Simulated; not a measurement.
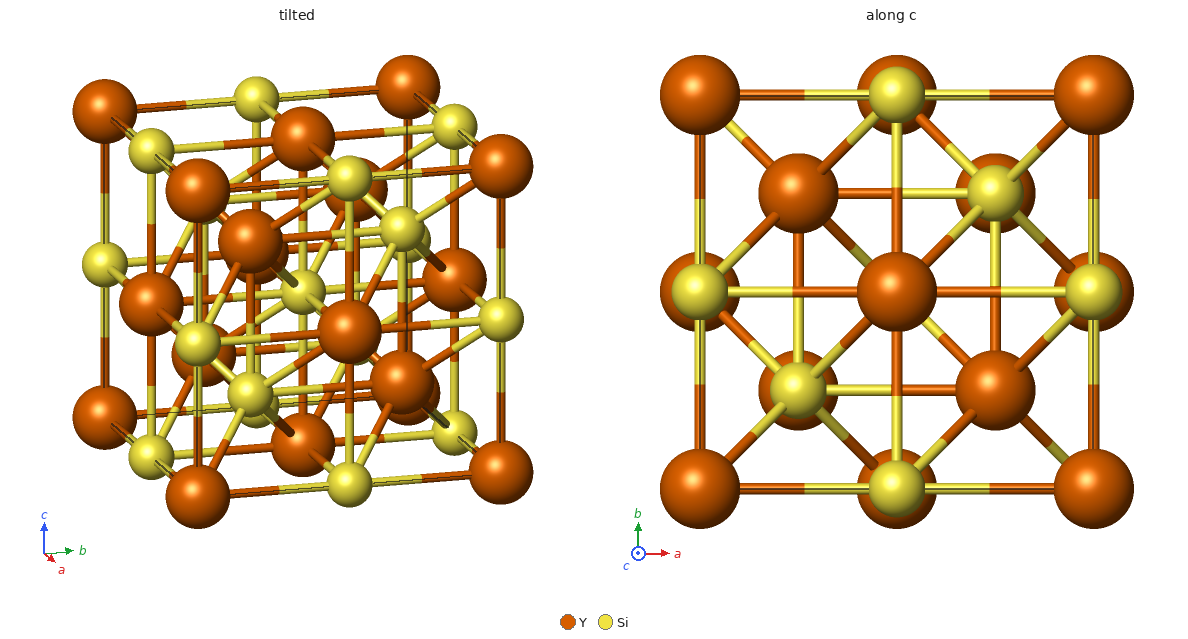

Shown here is a ball-and-stick view of the crystal, taken slightly off an axis and along the c axis. Thin lines show the conventional unit cell, with boundary atoms drawn in all their periodic places. Cell: a = 6.99 Å, b = 6.99 Å, c = 6.99 Å, α = 90.00°, β = 90.00°, γ = 90.00°.

Its origin is a structure type filled with these elements by a generator (whether the compound takes this form wasn't checked). Earlier steps of the study may have refined or changed the cell and positions. It was run through an electronic-structure code as a DFT input.

**Notes on the structure:**

Formula: YSi. The symmetry is that of Fd-3m (No. 227), on a face-centred cubic lattice. Counting shared atoms by their share gives 8 Y, 8 Si, or 16 atoms. Each Si atom is coordinated by ten Y at about 3.0 to 3.5 Å. The bonds build a three-dimensional framework.

Level of theory and settings: DFT PBE, scalar-relativistic, plane waves, PAW, cutoff 420 eV, k-points about 0.13 Å⁻¹ apart, Gaussian smearing of 0.1 eV, no spin polarisation.

**What is the band gap, if any?**

No gap: in this calculation bands cross the Fermi level.

**What does a Bader analysis give?**

Y +1.10 e; Si -1.10 e.

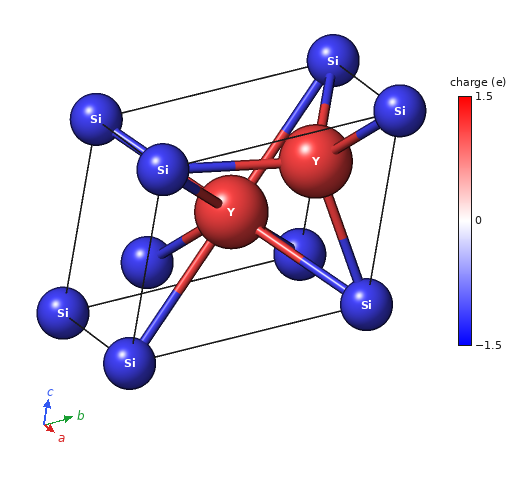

The atoms coloured by those charges. The run's cell of 4 atoms is drawn, so axes and origin can differ from the first picture.

**Do the forces and the stress vanish for this geometry?**

Yes. All forces vanish to within 0.01 eV/Å. The pressure is 0.0 GPa, close to zero.

The PBE single point behind this (4 atoms in its input) took 26 s (wall time) on one thread of Intel Xeon 6975P-C (Granite Rapids), with a peak memory of 0.49 GiB. Command: `dft run input.yaml --threads 1 --pin off --max-ram 2048MiB --backend cpu --events-out ev --progress --plain --runs-dir out`. The host was shared, and the program was a development build.
